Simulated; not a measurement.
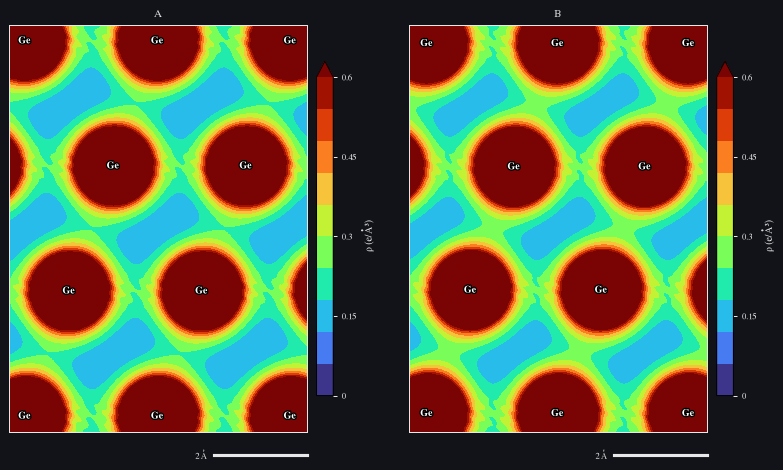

Ge. The valence electron density of two cells that differ in size, on the (11̄0) plane of each (indices in the axes of the calculation cell), at one length scale and on one colour scale; one has 17.3 and the other 18.0 Å³ an atom.

Level of theory: DFT, r2SCAN, plane waves (500 eV) with PAW, scalar-relativistic.

The larger cell:

```cif
data_structure
_symmetry_space_group_name_H-M 'P 1'
_symmetry_Int_Tables_number 1
_cell_length_a 2.8600
_cell_length_b 2.8600
_cell_length_c 2.8600
_cell_angle_alpha 109.471
_cell_angle_beta 109.471
_cell_angle_gamma 109.471
_cell_volume 18.01
loop_
_atom_site_label
_atom_site_type_symbol
_atom_site_fract_x
_atom_site_fract_y
_atom_site_fract_z
_atom_site_occupancy
Ge1 Ge 0.00000 0.00000 0.00000 1
```

The smaller cell: a = 2.820 Å, b = 2.820 Å, c = 2.820 Å, α = 109.47°, β = 109.47°, γ = 109.47°.

Question: Which is the denser cell? Describe the effect of the change.

Answer: Panel B is the smaller cell, by 4 % in volume. From the larger cell to the smaller, the shortest Ge–Ge contact goes from 2.86 to 2.82 Å, and the density at its midpoint from 0.24 to 0.26 e/Å³; the pressure goes from 2.5 to 6 GPa.

Cost: of two timed runs behind this (r2SCAN equation of state), the shorter needed 4.9 s of wall time and the longer 5.4 s, on one thread of Intel Xeon Platinum 8259CL (Skylake/Cascade Lake). The hosts were shared, so the times are rough. The program was a development build.
